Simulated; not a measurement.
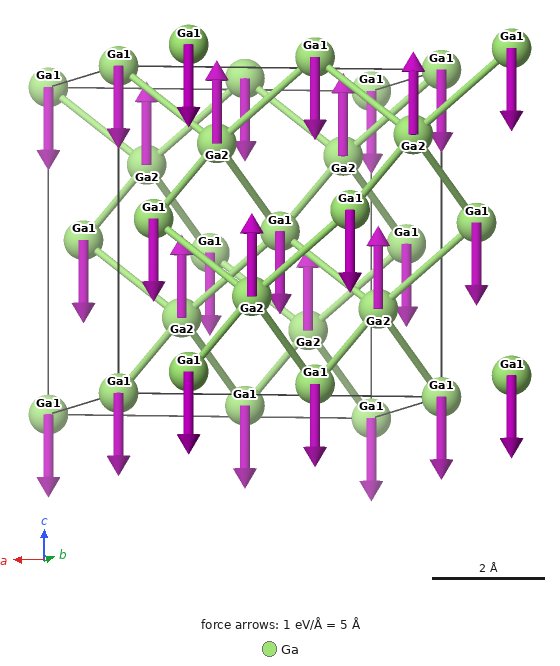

A changed version of solid Ga (a generated structure, set up in Fd-3m), with the computed forces as purple arrows. Besides, the cell is strained by +2.0 % along [1 −1 0], −2.0 % along [1 1 0], none along the third axis (volume 0.0 %). A ball-and-stick model of the conventional cell (4 times the calculation's cell), repeated 1 × 2 × 1 with one cell outlined, seen from a free direction. Lengths and directions refer to the drawn axes.

Method: DFT, PBE, PAW with the program's default frozen-core files, scalar-relativistic. (plane-wave cutoff 420 eV; k-point mesh 12 × 12 × 12; occupations fermi dirac; smearing width 0.05 eV; no spin polarisation)

Where do the forces point?

The atoms keep their fractional coordinates. No relaxation follows. Among the bonded contacts that change: Ga–Ga 2.545 → 2.511 to 2.579 Å. The space group (tolerance 0.01 Å) goes from Fd-3m (No. 227) to Imma (No. 74). Energy change: +4.3 meV per atom. Pressure: 0.0 GPa before, 0.1 GPa after. The principal stresses (compression positive) are 1.4 GPa along [1 1 0], 0.2 GPa along c, −1.3 GPa along [1 −1 0]. The largest forces, 0.3 eV/Å, act on Ga1 and Ga2; on Ga1 it points along −c.

Of two timed runs behind this (inputs of 2 atoms), the shorter took 9.9 s of wall time and the longer 11 s, on one thread (processor not recorded). The program was a development build.
